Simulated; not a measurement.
System CsCl (space group Fm-3m, No. 225); source of the atomic positions: the input geometry of an electronic-structure calculation (not necessarily at equilibrium); the starting structure was generated, so it need not be a known form of this composition.

```cif
data_structure
_symmetry_space_group_name_H-M 'P 1'
_symmetry_Int_Tables_number 1
_cell_length_a 7.0046
_cell_length_b 7.0046
_cell_length_c 7.0046
_cell_angle_alpha 90.000
_cell_angle_beta 90.000
_cell_angle_gamma 90.000
_cell_volume 343.67
loop_
_atom_site_label
_atom_site_type_symbol
_atom_site_fract_x
_atom_site_fract_y
_atom_site_fract_z
_atom_site_occupancy
Cs1 Cs 0.00000 0.00000 0.00000 1
Cl1 Cl 0.50000 0.00000 0.00000 1
Cs2 Cs 0.00000 0.50000 0.50000 1
Cl2 Cl 0.50000 0.50000 0.50000 1
Cs3 Cs 0.50000 0.00000 0.50000 1
Cl3 Cl 0.00000 0.00000 0.50000 1
Cs4 Cs 0.50000 0.50000 0.00000 1
Cl4 Cl 0.00000 0.50000 0.00000 1
```

Bonds are taken as Cl–Cs below 3.9 Å; no other contact counts. The graph is simplified in the usual way: terminal and isolated atoms are pruned, two-connected atoms become edges.

Derive the underlying net.

The result is a uninodal 6-connected, three-periodic net: Cs and Cl are 6-connected nodes. It is the pcu net, known from NaCl, ReO3 and the B-X framework of perovskite. It is a single net, without interpenetration.

| node | links | point symbol | coordination sequence |
| --- | --- | --- | --- |
| Cs and Cl | 6 | 4¹²·6³ | 6 18 38 66 102 |

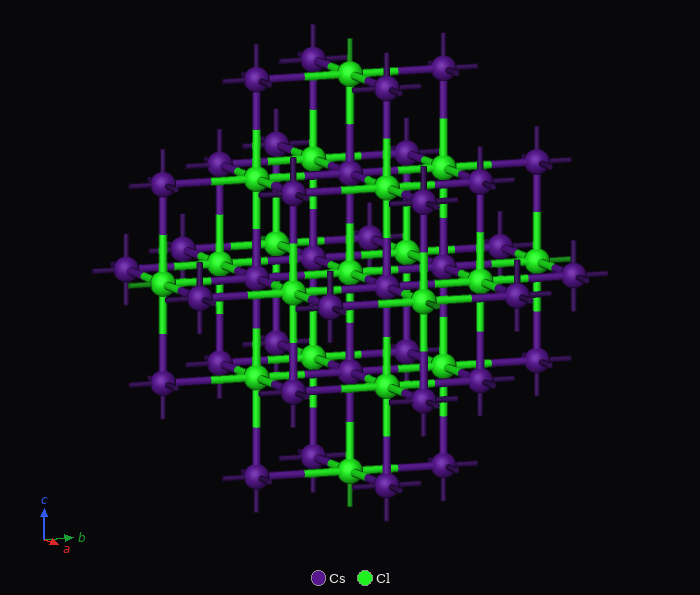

Nodes are coloured by element. Edges to nodes outside the piece are drawn as stubs.

Time and hardware: the PBE single point behind this (2 atoms in its input) took 0.43 s (wall time) on 4 threads (processor not recorded). Command: `dft run input.yaml --threads 4 --pin off --max-ram 3686MiB --backend cpu --events-out ev --progress --plain --runs-dir out`. The program was a development build.
